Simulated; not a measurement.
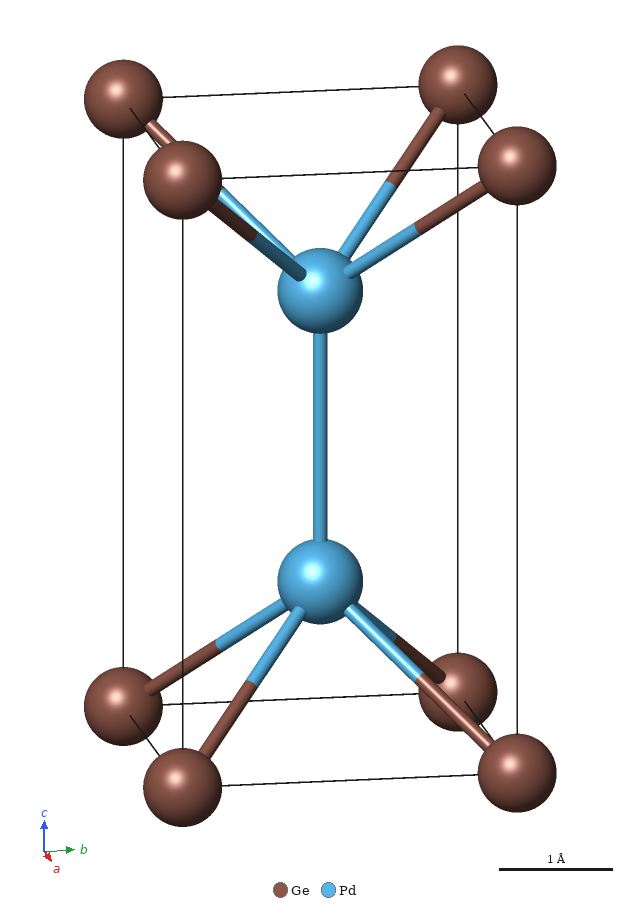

We look at a ball-and-stick model of the crystal slightly off an axis. The lines enclose the conventional unit cell; boundary atoms appear with their images. Cell: a = 3.03 Å, b = 3.03 Å, c = 5.58 Å, α = 90.00°, β = 90.00°, γ = 90.00°.

It goes back to a structure type filled with these elements by a generator (whether the compound takes this form wasn't checked). Earlier steps of the study, as a rule a relaxation of our own, may have changed the cell and positions, so they can lie some per cent off the listed ones. A calculation with the program used it as input.

Question: Describe the arrangement of the atoms.

Answer: Chemical formula GePd$_{2}$. Space group P4/mmm (No. 123), lattice primitive tetragonal. Cell content: 1 Ge, 2 Pd, that is 1 formula unit. Taking every contact within bonding distance, one finds Ge 8 and Pd 6. Some metal-metal contacts may not be counted.

Calculation details: DFT PBE, scalar-relativistic, plane waves, PAW; wavefunction cutoff 420 eV, k-mesh 16×16×8, Gaussian smearing of 0.1 eV, no spin polarisation.

Question: Metal or not?

Answer: No gap: in this calculation bands cross the Fermi level.

Question: Predict the Bader charges.

Answer: Ge +0.52 e; Pd -0.26 e.

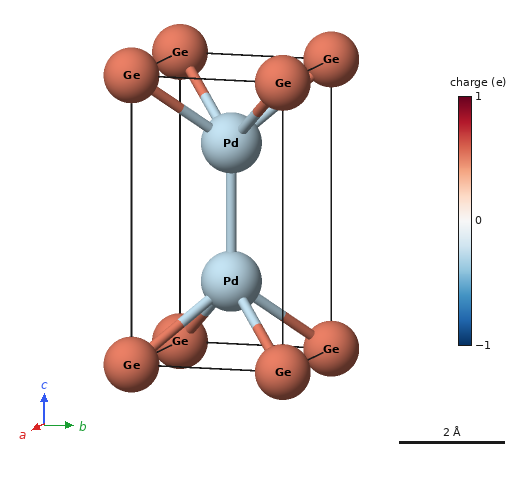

The atoms coloured by those charges. The run's cell of 3 atoms is drawn.

Question: Is this an equilibrium geometry for the method given?

Answer: Yes. All forces vanish to within 0.01 eV/Å. The pressure is 0.0 GPa, close to zero.

The PBE single point behind this (3 atoms in its input) took 2 min (wall time) on one thread of Intel Xeon at 2.5 GHz (Skylake/Cascade Lake), with a peak memory of 0.67 GiB. Launch command: `dft run input.yaml --threads 1 --pin off --max-ram 2560MiB --backend cpu --events-out ev --progress --plain --runs-dir out`. The host was shared, so the time is rough. The program was a development build.
